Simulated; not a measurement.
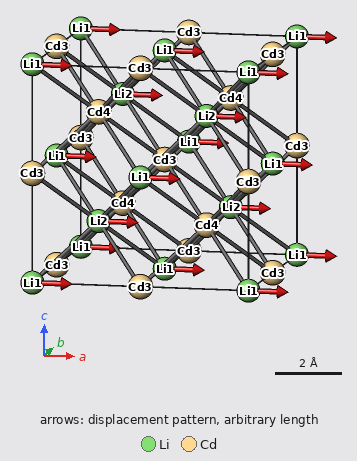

Normal modes of a crystal of LiCd (a generated structure), at the zone centre. The optical levels lie at 110 (×3), 209 (×3), 311 (×3) cm⁻¹. One mode is drawn. The red arrows give the relative displacements of the atoms. A ball-and-stick model of the conventional cell (4 times the calculation's cell), seen slightly off an axis. Lengths and directions refer to the drawn axes.

Theory: DFT PBE, scalar-relativistic, plane waves, PAW. (plane-wave cutoff 420 eV; k-point mesh 12 × 12 × 12; occupations fermi dirac; smearing width 0.15 eV; no spin polarisation)

The frequencies depend somewhat on the k-mesh and the smearing.

### Which of these frequencies is the drawn mode's?

The level at 209 cm⁻¹. This is the T₁u mode (triply degenerate; one member of the set is drawn), optical level 2 of 3, counted from below, infrared-active by symmetry. The Li sublattice moves against the Cd sublattice, along a; the kinetic energy is shared as Li 94 %, Cd 6 %. The crystal is a metal, so free carriers screen the infrared response.

Cost: the PBE phonon run behind this took 12 min of wall time on one thread of Intel Xeon at 2.7 GHz, with a peak memory of 1.8 GiB. Command: `dft run input.yaml --threads 1 --pin off --max-ram 2560MiB --backend cpu --events-out ev --progress --plain --runs-dir out`. The host was shared, so the time is rough. The program was a development build.
